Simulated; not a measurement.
**HfO$_{2}$: density, localisation and related maps**

Input

```
crystal:
  lattice:
    - [5.1030693465, 0.011900522, 0.011900522]
    - [0.011900522, 5.1030693465, 0.011900522]
    - [0.011900522, 0.011900522, 5.1030693465]
  atoms:
    - { symbol: Hf, position: [0.0346464763, 0.0346464763, 0.0346464763] }
    - { symbol: Hf, position: [0.0029459416, 0.4710004238, 0.4710004238] }
    - { symbol: Hf, position: [0.4710004238, 0.0029459416, 0.4710004238] }
    - { symbol: Hf, position: [0.4710004238, 0.4710004238, 0.0029459416] }
    - { symbol: O, position: [0.2107260869, 0.2107260869, 0.2107260869] }
    - { symbol: O, position: [0.2485479344, 0.2485479344, 0.6435481745] }
    - { symbol: O, position: [0.2485479344, 0.6435481745, 0.2485479344] }
    - { symbol: O, position: [0.3898311165, 0.801646644, 0.801646644] }
    - { symbol: O, position: [0.6435481745, 0.2485479344, 0.2485479344] }
    - { symbol: O, position: [0.801646644, 0.3898311165, 0.801646644] }
    - { symbol: O, position: [0.801646644, 0.801646644, 0.3898311165] }
    - { symbol: O, position: [0.6517140344, 0.6517140344, 0.6517140344] }
scf:
  occupations: { method: fixed }
output:
  forces: true
  stress: true
  eigenvalues: true
  polarization: {}
  write_density: true
  write_potential: true
  elf: true
  volumetric_format: npy
hamiltonian:
  xc: pbesol
basis:
  ecutwfc: 560
kpoints:
  mp_grid: { grid: [4, 4, 4] }
relax:
  f_tol: 0.004
  max_steps: 120
```

Run with:

```sh
dft run input.yaml --threads 4 --pin off --max-ram 8192MiB --backend cpu --events-out ev --progress --plain --runs-dir out
```

Below, planes, directions and counts refer to the conventional cell (a = 7.20 Å, b = 7.20 Å, c = 8.88 Å, α = 90.00°, β = 90.00°, γ = 120.00°).

The fields are those of the relaxed geometry.

Space group R3m; a generated structure, not necessarily the stable one; computed pressure about −5 GPa in this cell.

These are results of DFT PBEsol, scalar-relativistic, plane waves, PAW, not measurements.

In a PAW calculation such maps are meaningful between the atoms, not at the nuclei.

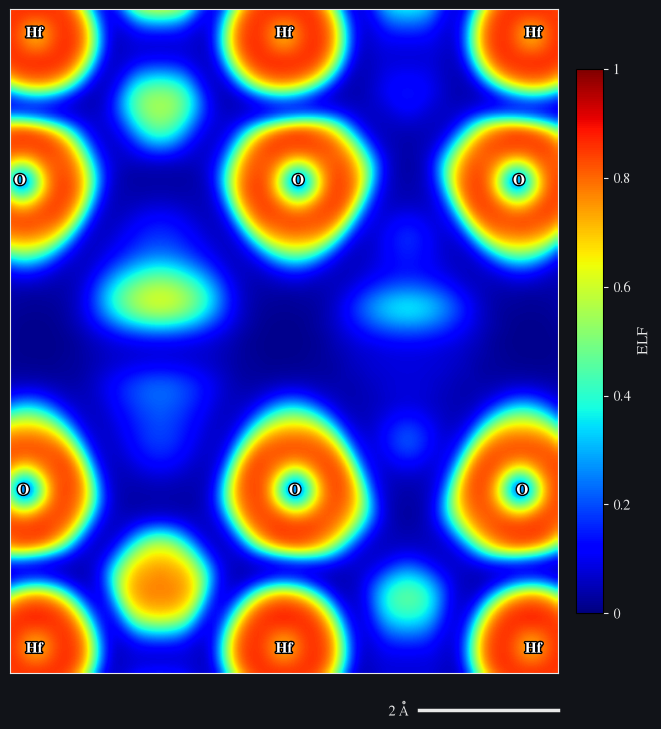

Figure 1. ELF on the (010) plane of the conventional cell.

> What do the fields say about this system?

Atoms in the plane: Hf and O. Atoms just off the plane (O, 0.8 Å away) can leave unmarked features too. Hf–O (2.14 Å): the ELF peaks at about 0.85 in the valence shell of O, 0.6 Å from its nucleus, and drops to about 0.20 between the two atoms; no shared electron pair shows on this line. Hf–O (2.29 Å): the ELF peaks at about 0.85 in the valence shell of O, 0.6 Å from its nucleus, and drops to about 0.15 between the two atoms (no localised pair shows between them). The features right at Hf lie inside the PAW spheres, where the map follows smoothed inner orbitals and isn't to be read closely.

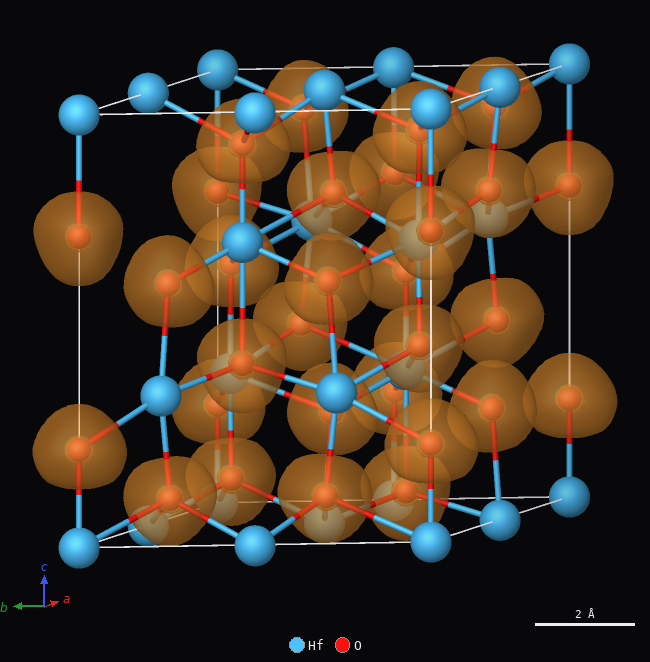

Figure 2. Isosurface of the electron localisation function at 0.6 (orange), seen at an oblique angle. Core shells and regions of very low density are left out. Sticks mark near contacts.

> Where are the electrons localised?

At this value the surface marks out 24 regions wrapped around O (the valence shell of each), counted in one cell of 36 atoms. Any copies at cell faces, edges or corners count once. Profiles from the grid: Hf–O (2.02 Å): the ELF peaks at about 0.85 in the valence shell of O, 0.6 Å from its nucleus, and drops to about 0.20 between the two atoms: no shared electron pair shows on this line. Hf–O (2.13 Å): the ELF peaks at about 0.85 in the valence shell of O, 0.6 Å from its nucleus, and drops to about 0.20 between the two atoms; no shared electron pair shows on this line.

> Does the calculation make it a metal, or give it a gap?

It is gapped, with a Kohn–Sham gap of 4.3 eV at the computed k-points (the band edges may lie off the mesh, which would make the gap smaller).

Time and hardware: the PBEsol relaxation behind this (12 atoms in its input) needed 3.2 min on 4 threads of Arm Neoverse N1, with a peak memory of 0.94 GiB. The host was shared, so the time is rough. The program was a development build.
